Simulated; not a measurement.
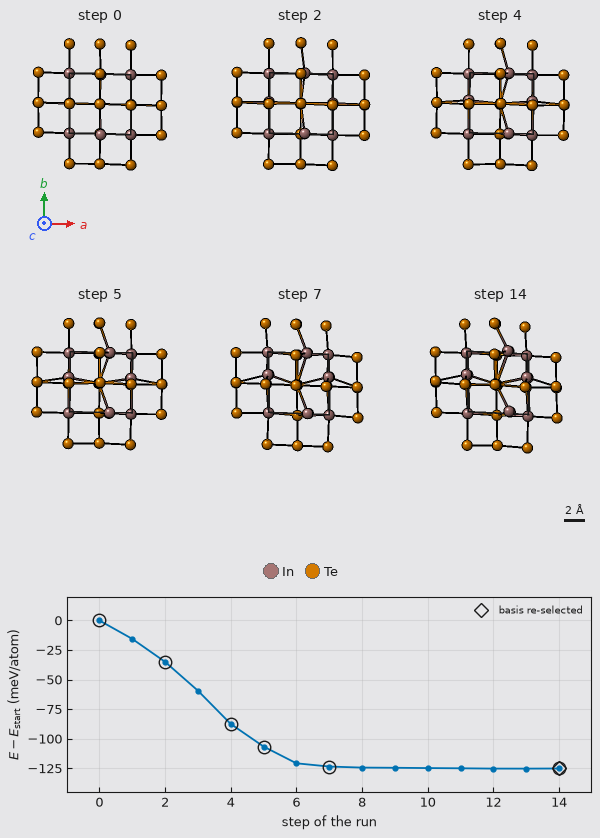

Frames of a relaxation of crystalline In₃Te₄ (a generated structure, set up in P1) (coarse preliminary run), marked on the history of the run. Style: ball-and-stick. Shown: the cell of the calculation, along the c axis.

Level of theory: DFT PBE, scalar-relativistic, plane waves, PAW. Set-up: plane-wave cutoff 420 eV; k-point mesh 4 × 4 × 4; occupations gaussian; smearing width 0.2 eV; no spin polarisation; cell and atoms relaxed; force threshold 0.025 eV/Å; at most 60 steps.

> Describe the path.

The atom that moves furthest relative to the cell is an In atom (1.09 Å roughly along [3 1 1]). Largest moves by element: In 1.09 Å, Te 0.46 Å. The volume changes by −2.0 %, with a 6.353 → 6.234 Å (−1.9 %), b 6.189 → 6.247 Å (+0.9 %), c 6.290 → 6.247 Å (−0.7 %), α 91.4° → 90.2°, β 91.5° → 93.8°, γ 91.3° → 93.8°. Among the contacts that change: In–Te 3.021 → 3.643 Å, In–Te 3.217 → 3.644 Å, In–Te 3.086 → 3.424 Å, In–Te 3.142 → 3.424 Å. Bond angles that change, for instance: In–Te–In 92.7° → 132.5°, In–Te–In 94.8° → 132.6°, Te–In–Te 178.2° → 143.2°. The space group (tolerance 0.01 Å) goes from P1 (No. 1) to Cm (No. 8). After 13 accepted moves (14 points after the start) the energy has fallen by 125 meV per atom. The largest force component goes from 0.23 to 0.0073 eV/Å. The pressure goes from 1.18 to 0.00 GPa. At 1 point the geometry stayed and the basis and grid were re-selected for the new cell (energy shift of 0.1 meV per atom at most each time). From step 0 to 2: In atoms move most (0.32 Å), volume +5.7 %, energy −34.9 meV per atom. From step 2 to 4: an In atom moves most (0.40 Å), volume −1.7 %, energy −52.5 meV per atom. From step 4 to 5: an In atom moves most (0.19 Å), volume −3.2 %, energy −19.1 meV per atom. From step 5 to 7: an In atom moves most (0.33 Å), volume −1.9 %, energy −16.9 meV per atom. From step 7 to 14: an In atom moves most (0.34 Å), volume −0.6 %, energy −1.6 meV per atom.
